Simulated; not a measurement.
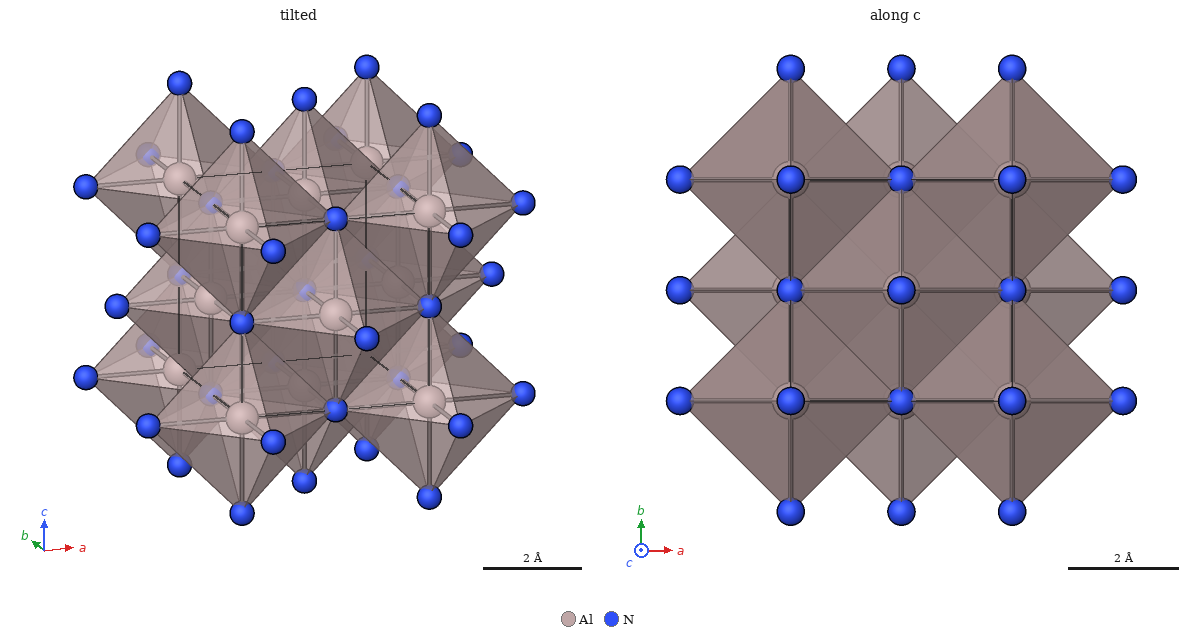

View slightly off an axis and along the c axis, drawn as a polyhedral model. The conventional unit cell is outlined; an atom on or near a face, edge or corner is repeated at each equivalent position. A few atoms beyond the faces are included.

AlN, rock salt (NaCl type), space group Fm-3m (No. 225), a = 4.038 Å, b = 4.038 Å, c = 4.038 Å, α = 90.00°, β = 90.00°, γ = 90.00°. The initial geometry was a structure type filled with these elements by a generator (whether the compound takes this form wasn't checked). Earlier steps of the study may have refined or changed the cell and positions. It went into a calculation with the program.

This one geometry was computed with an electronic-structure code (DFT, plane waves, PAW) at three levels of theory: HSE06, PBE and r2SCAN. It was relaxed beforehand with r2SCAN.

**Which level gives the highest pressure at this volume, and what does that say about its equilibrium volume?**

Highest: PBE (6.4 GPa), which points to the largest equilibrium volume. Lowest, with the smallest volume: HSE06 (-1.5 GPa). Levels within 0.5 GPa of each other can't be told apart.

**How does the band gap change with the level of theory?**

PBE: a gap of 4.67 eV, indirect; r2SCAN: a gap of 5.52 eV, indirect; HSE06: a gap of 6.08 eV, indirect.

**Collect the results in a table.**

| level | cutoff (eV) | k-mesh of the run's cell | gap (eV) | pressure (GPa) |
| --- | --- | --- | --- | --- |
| HSE06 | 420 | 8×8×8 | 6.08 | -1.5 |
| PBE | 420 | 10×10×10 | 4.67 | 6.4 |
| r2SCAN | 500 | 10×10×10 | 5.52 | 0.0 |

Gaps are taken on the k-mesh, the band path or extra points of each run.

Wall-clock times with 2 atoms in the input: PBE single point, 0.79 s; r2SCAN single point, 1.9 s; HSE06 single point, 26 s. They ran on 2 threads (processor not recorded). This isn't a like-for-like benchmark. The program was a development build.
